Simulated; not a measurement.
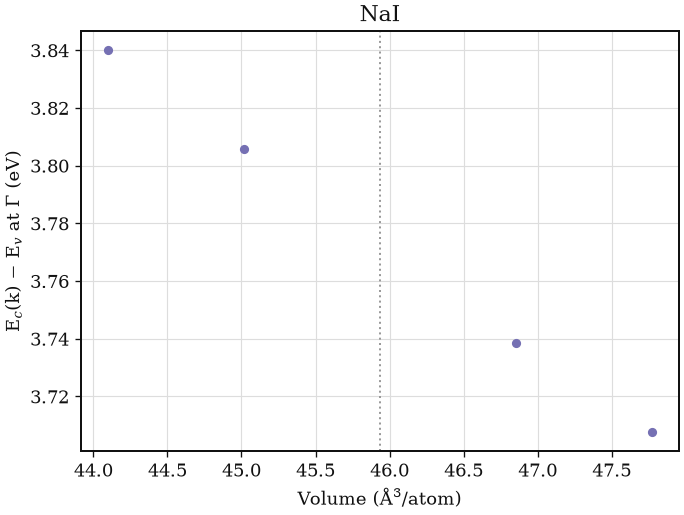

Lowest conduction level at Γ, counted from the valence-band top at Γ. One run is left out (dotted line).

System: zincblende NaI, space group F-43m (No. 216), 2 atoms in the primitive cell. The cell is scaled uniformly. PBE, built-in PAW set, no spin polarisation, no spin-orbit coupling, 10×10×10 k mesh, 420 eV cutoff.

| volume | Γ (eV) | pressure (GPa) |
| --- | --- | --- |
| 44.10 Å³/atom | 3.84 | 0.5 |
| 45.02 Å³/atom | 3.81 | 0.2 |
| 46.85 Å³/atom | 3.74 | −0.2 |
| 47.77 Å³/atom | 3.71 | −0.4 |

Fill in the row for 45.94 Å³/atom.

Answer. A fit through the other points against the logarithm of the volume gives 3.77 eV at Γ (a straight line). The run itself gives 3.77 eV, within 0.01 eV of the estimate.

What is the deformation potential dE/d ln V?

Answer. A straight line against ln V has a slope of −1.7 eV at Γ.

Spin-orbit coupling is left out, which matters for I. LDA, GGA and most meta-GGA functionals understate gaps. The usual form of NaI is rocksalt.

Time and hardware: 5 timed runs behind this (inputs of 2 atoms) took 5.7 to 21 s of wall time each (median 5.9 s), on one thread (processor not recorded). The program was a development build.
